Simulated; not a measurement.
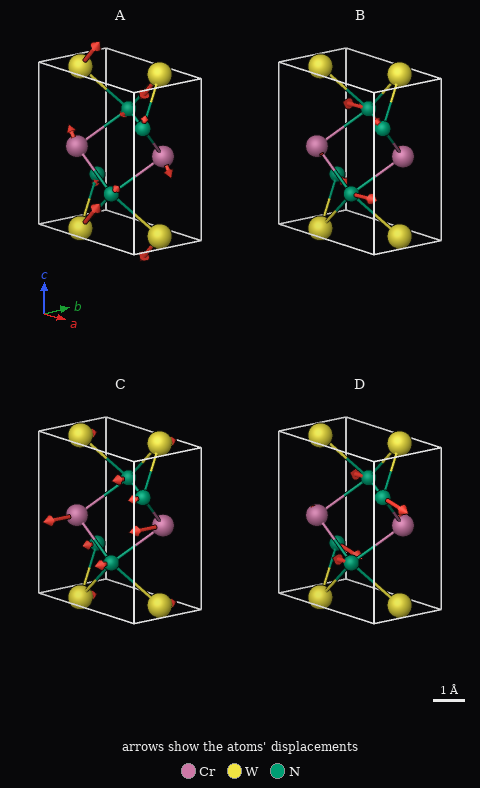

Four optical modes of crystalline CrWN2 (a generated structure) at the zone centre, in no order. Displacements are drawn as red arrows; their common scale and sign are arbitrary. The picture is a ball-and-stick view of the cell of the calculation, seen from a free direction. Only the shorter bonds are drawn.

Computed with DFT PBE, scalar-relativistic, plane waves, PAW. Settings: plane-wave cutoff 420 eV; k-point mesh 8 × 16 × 8; occupations fermi dirac; smearing width 0.15 eV; no spin polarisation.

The frequencies depend somewhat on the k-mesh and the smearing.

Q: Rank the modes by frequency, softest first.

A: A (149 cm⁻¹), C (174 cm⁻¹), B (505 cm⁻¹), D (615 cm⁻¹). A, A_g: Atoms of one kind move against one another, with no net shift of any sublattice; the kinetic energy is shared as W 94 %, Cr 5 %, N 1 %. C, A_u: The Cr and N sublattices move against the W sublattice, along b; the kinetic energy is shared as Cr 66 %, W 28 %, N 6 %. B, A_g: The W atoms hardly move; atoms of one kind move against one another, with no net shift of any sublattice; the kinetic energy is shared as N 99 %, Cr 1 %. D, B_u: The W atoms hardly move; it stretches short Cr–N bonds (1.98 Å); the kinetic energy is shared as N 99 %, Cr 1 %. The crystal is metallic in this run.

Limits of the set-up: an element that often carries a moment was run without spin polarisation.

Cost: the PBE phonon run behind this took 13 min of wall time on 4 threads of Arm Neoverse N1, with a peak memory of 3.6 GiB. Command: `dft run input.yaml --threads 4 --pin off --max-ram 8192MiB --backend cpu --events-out ev --progress --plain --runs-dir out`. The host was shared, so the time is rough. The program was a development build.
